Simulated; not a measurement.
Take the following structure.

```xyz
2
Lattice="4.2838 0.0000 0.0000 0.0000 4.2838 0.0000 0.0000 0.0000 4.2838" Properties=species:S:1:pos:R:3 pbc="T T T"
Cs    2.1419    2.1419    2.1419
Au    0.0000    0.0000    0.0000
```

### Before looking at a picture, describe the arrangement of atoms.

It has the composition CsAu. It takes space group Pm-3m (No. 221) on a primitive cubic lattice. Among the common structure types it is caesium chloride (CsCl, B2) type. Cell content 1 Cs, 1 Au; Z = 1. Cs is coordinated by eight Au in a cubic arrangement at 3.71 Å. Each Au has eight Cs in a cubic arrangement at 3.71 Å. The bonds build a three-dimensional framework.

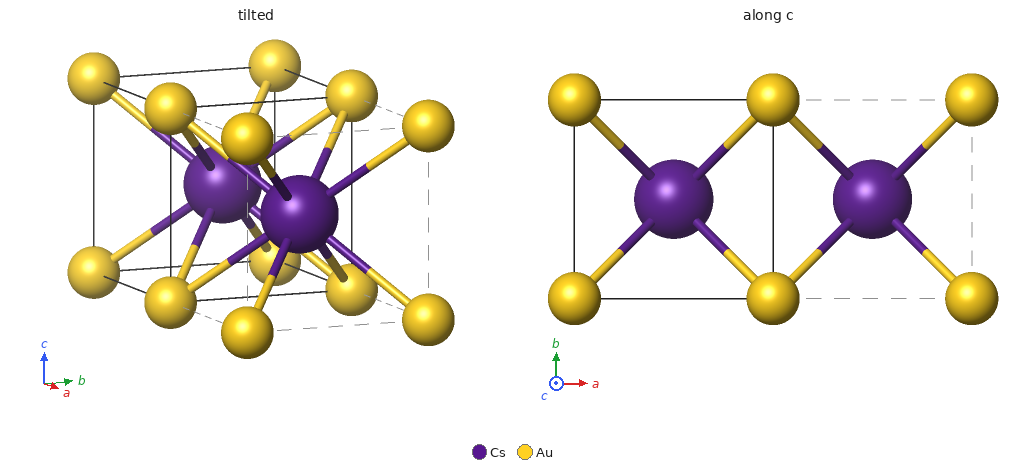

Ball-and-stick drawing of the structure, looking slightly off an axis and along the c axis. One conventional unit cell is drawn solid; the view covers 2×1×1 cells.

The structure was taken from a structure based on an entry of the Crystallography Open Database. The cell was then strained or its atoms displaced on purpose. An electronic-structure calculation with the program was run on it.

Timing: the PBE single point behind this (2 atoms in its input) took 0.91 s of wall time on one thread of AMD EPYC 9R45 (Zen 5), with a peak memory of 0.37 GiB. The command was `dft run input.yaml --threads 1 --pin off --max-ram 2048MiB --backend cpu --events-out ev --progress --plain --runs-dir out`. The host was shared, and the program was a development build.
